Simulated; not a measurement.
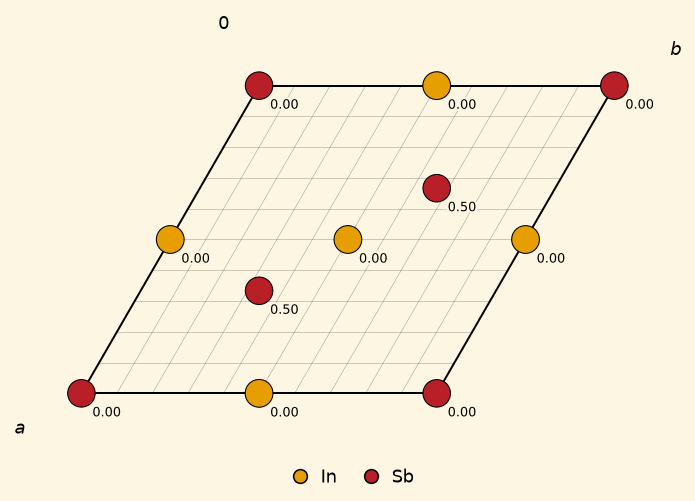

Plan of a unit cell projected along c (a down the page, b across); the numbers are heights as fractions of c, and atoms on the cell's edges are repeated. The grid marks tenths of a and b. Source: coordinates from a relaxation with DFT PBE, scalar-relativistic, plane waves, PAW; the starting structure was generated, so it need not be a known form of this composition. Geometry calculated from the standardised cell; symmetry tolerance 0.002 Å.

a = 6.428 Å, b = 6.428 Å, c = 5.327 Å, α = 90.00°, β = 90.00°, γ = 120.00°.

**What does the cell contain?**

3 In, 3 Sb: InSb, Z = 3.

**Give the fractional coordinates of all atoms, to two places.**

```
atom     x     y     z
  In  0.50  0.00  0.00
  In  0.50  0.50  0.00
  In  0.00  0.50  0.00
  Sb  0.00  0.00  0.00
  Sb  0.33  0.67  0.50
  Sb  0.67  0.33  0.50
```

The PBE cell relaxation behind this (6 atoms in its input) took 1.9 min of wall time on one thread (processor not recorded). The program was a development build.
